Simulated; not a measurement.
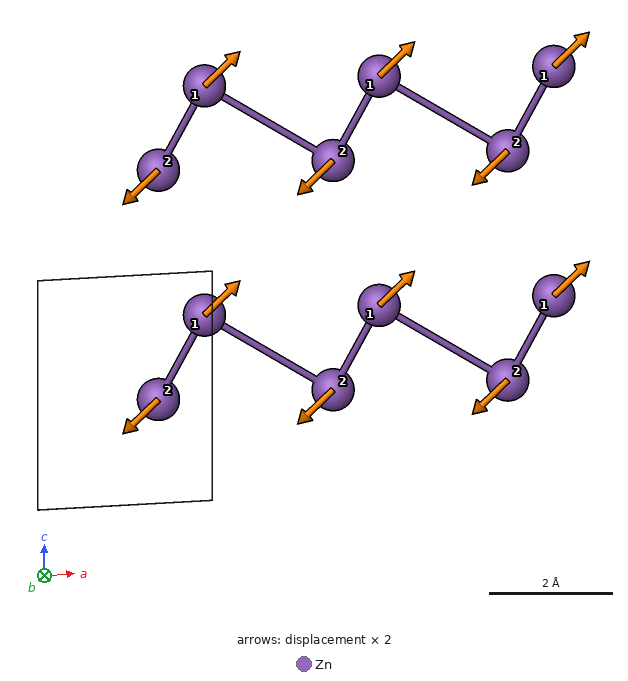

This is a relaxation of a crystal of Zn (built on the random type) (coarse preliminary run). The starting structure is drawn; orange arrows show the displacements (the part carried along by the change of the cell is left out), magnified 2 times.

A ball-and-stick model of the cell of the calculation, reduced to other axes, repeated 3 × 1 × 2 with one cell outlined, seen along the b axis. Lengths and directions refer to the drawn axes.

Case: random cell without symmetry.

Level of theory: DFT PBE, scalar-relativistic, plane waves, PAW. (plane-wave cutoff 420 eV; k-point mesh 6 × 6 × 6; occupations gaussian; smearing width 0.1 eV; no spin polarisation; cell and atoms relaxed; force threshold 0.04 eV/Å; at most 70 steps)

What did the optimiser do to the structure, and how much energy did it gain?

The largest moves relative to the cell, 0.42 Å, are those of Zn1 and Zn2. Zn1 goes along [3 −1 2]. The drawn cell changes as follows: a 2.857 → 2.580 Å (−9.7 %), b 3.038 → 3.182 Å (+4.8 %), c 3.858 → 3.878 Å (+0.5 %), α 76.0° → 80.7°, β 86.9° → 89.6°; the volume changes by −3.1 %. Near-neighbour distances that change, for instance: Zn1–Zn2 3.486 → 2.639 Å, Zn1–Zn2 (another image) 1.820 → 2.640 Å, Zn1–Zn1 2.857 → 2.580 Å, Zn1–Zn2 (another image) 2.750 → 2.636 Å. New near contacts form: Zn1–Zn2 (3.49 → 2.64 Å). Among the angles between lasting bonds that change: Zn2–Zn1–Zn2 141.1° → 179.9°, Zn2–Zn1–Zn2 78.3° → 58.5°, Zn2–Zn1–Zn2 139.1° → 121.4°. The space group, which depends on the tolerance, stays P-1 (No. 2). The energy falls by 1410 meV per atom in 8 accepted moves (11 points after the start). The largest force component goes from 9.3 to 0.0012 eV/Å. The pressure goes from 33.01 to −0.04 GPa. The line search rejected the trial steps at points 6, 8 of the run, counted from 0. The SCF was repeated once at an unchanged geometry on a basis and grid sized afresh for the cell, which shifted the energy by 0.1 meV per atom at most.

Timing: the PBE cell relaxation behind this (2 atoms in its input) took 42 s (wall time) on one thread (processor not recorded). The program was a development build.
